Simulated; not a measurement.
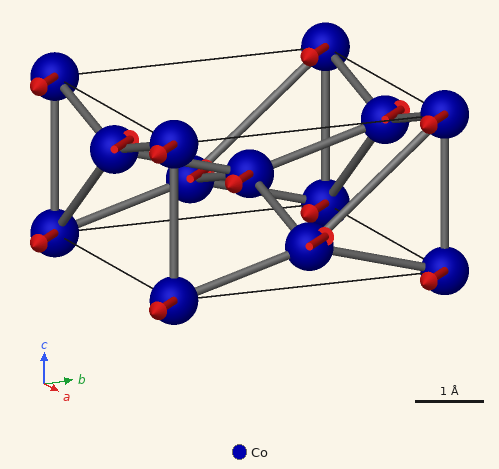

This is a relaxation of solid Co (a generated structure, set up in I4_1/amd). The starting structure is drawn; red arrows show the displacements (the part carried along by the change of the cell is left out), 5 times their true length.

Style: ball-and-stick. Shown: the conventional cell (2 times the calculation's cell), slightly off an axis. Lengths and directions refer to the drawn axes.

Phase: beta-Sn type.

Level of theory: DFT, PBE, plane waves (420 eV) with PAW, scalar-relativistic. (plane-wave cutoff 420 eV; k-point mesh 15 × 15 × 10; occupations fermi dirac; smearing width 0.05 eV; collinear spin; cell and atoms relaxed; force threshold 0.01 eV/Å; at most 60 steps)

What happened in the run?

The largest moves relative to the cell, 0.18 Å, are those of Co atoms. The volume changes by −6.5 %, with a = b 4.400 → 4.744 Å (+7.8 %), c 2.402 → 2.494 Å (+3.8 %), α 90.0° → 105.3°, β 90.0° → 105.3°, γ 90.0° → 54.2°. Some distances before and after: Co–Co 3.335 → 2.494 Å, Co–Co 2.844 → 2.479 Å, Co–Co 2.280 → 2.478 Å, Co–Co 2.402 → 2.494 Å. New near contacts form: Co–Co (3.34 → 2.49 Å). The space group (tolerance 0.01 Å) goes from I4_1/amd (No. 141) to P6_3/mmc (No. 194). Over 23 accepted moves (28 points after the start) the energy falls by 557 meV per atom. Largest force component: 0.00025 eV/Å at the start, 0.00043 eV/Å at the end. The pressure goes from 7.45 to −0.01 GPa. The line search rejected the trial step at point 9 of the run, counted from 0. The SCF was repeated 4 times at an unchanged geometry on a basis and grid sized afresh for the cell, which shifted the energy by 83.9 meV per atom at most. The run took 27 min on 1 thread of Intel(R) Xeon(R) Platinum 8259CL CPU @ 2.50GHz (Skylake/Cascade Lake), with other jobs on the host, peak memory 0.87 GiB.
